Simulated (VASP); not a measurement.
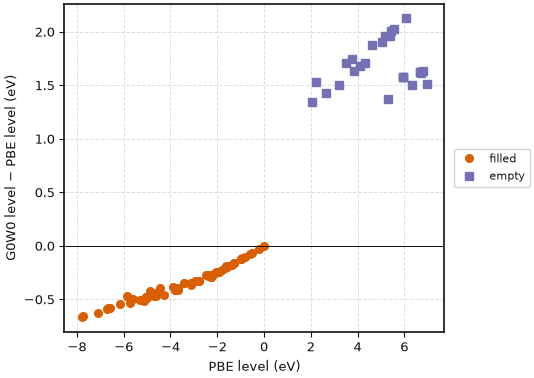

Change of each level from PBE to G0W0 against its PBE energy, both sets counted from their own valence top.

System: fluorite-type SiO2, space group Fm-3m (No. 225), 3 atoms in the primitive cell, relaxed with r2SCAN; cubic a = 4.528 Å. Starting point: PBE, VASP PAW GW set, no spin polarisation, no spin-orbit coupling, 6×6×6 k mesh, 500 eV cutoff, Gaussian smearing of 0.01 eV (VASP). Many-body step: G0W0 with empty bands 69, screening cutoff 120 eV and frequency points 64.

Q: What does G0W0 do to the gap?

A: Over the k points that were corrected, the smallest gap goes from 2.07 eV in PBE (direct at X) to 3.42 eV in G0W0 (direct at X), a change of +1.35 eV (+65 %).

Q: Is the correction a rigid shift of the empty levels?

A: Counted from the valence top, the lowest empty level moves by +1.35 eV at X, +1.54 eV at Γ and +2.12 eV at L; over the 16 points that were corrected the shifts run from +1.35 to +2.12 eV: a spread of 0.77 eV on a mean of 1.76 eV, so one scissor shift doesn't describe this level. The top filled level also moves against the valence top, by −0.43 eV at L.

Q: What are the quasiparticle weights at the band edges?

A: The quasiparticle weight (renormalisation factor) lies between 0.76 and 0.84 for the top filled and first empty levels.

```csv
k point,PBE direct gap (eV),G0W0 direct gap (eV)
X,2.07,3.42
Γ,4.50,6.32
L,10.59,13.14
```

The k mesh is thin for GW. The usual form of SiO2 is α-quartz. Bands, cutoffs and mesh are finite, so these values aren't at the basis limit.
